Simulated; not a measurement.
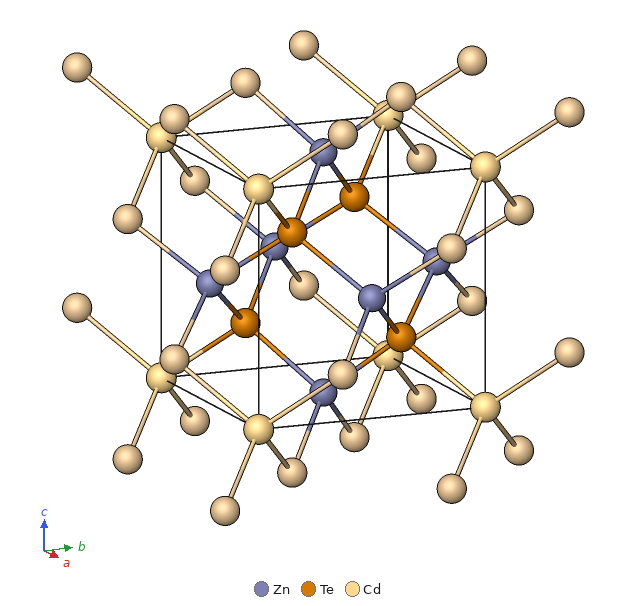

The crystal in a ball-and-stick representation, seen slightly off an axis. The conventional unit cell is drawn as a box. Atoms of adjacent cells appear where they bond to atoms in the box, in fainter colours.

Zn3CdTe4, space group P-43m (No. 215), a = 6.226 Å, b = 6.226 Å, c = 6.226 Å, α = 90.00°, β = 90.00°, γ = 90.00°. The structure was taken from a structure type filled with these elements by a generator (whether the compound takes this form wasn't checked). Earlier steps of the study, as a rule a relaxation of our own, may have changed the cell and positions, so they can lie some per cent off the listed ones. It was the input of a calculation with the program.

This one geometry was computed with an electronic-structure code (DFT, plane waves, PAW) at five levels of theory: PBE0, PBE, HSE06, PBE with spin-orbit coupling and r2SCAN. It was relaxed beforehand with r2SCAN.

### How does the band gap change with the level of theory?

PBE with spin-orbit coupling: a gap of 0.73 eV, direct; PBE: a gap of 1.00 eV, direct; r2SCAN: a gap of 1.54 eV, direct; HSE06: a gap of 1.99 eV, direct; PBE0: a gap of 2.64 eV, direct.

### Collect the results in a table.

| level | cutoff (eV) | k-mesh of the run's cell | gap (eV) | pressure (GPa) |
| --- | --- | --- | --- | --- |
| PBE0 | 420 | 2×2×2 | 2.64 | 0.7 |
| PBE | 420 | 4×4×4 | 1.00 | 1.3 |
| HSE06 | 420 | 2×2×2 | 1.99 | 0.8 |
| PBE with spin-orbit coupling | 420 | 4×4×4 | 0.73 | 1.4 |
| r2SCAN | 500 | 4×4×4 | 1.54 | 0.0 |

Gaps are taken on the k-mesh, the band path or extra points of each run.

Time and hardware: 5 timed runs behind this (inputs of 8 atoms) needed 5.8 to 43 s of wall time each (median 21 s), on 2 threads of AMD EPYC 7R13 (Zen 3), plus one NVIDIA H100 GPU for 3 of the runs. Among them: r2SCAN single point, 14 s on 2 threads; PBE band structure, 21 s on 2 threads; PBE0 single point, 39 s on one NVIDIA H100 GPU, with 2 threads; HSE06 single point, 43 s on one NVIDIA H100 GPU, with 2 threads. This isn't a like-for-like benchmark. The hosts were shared with other jobs. The program was a development build.
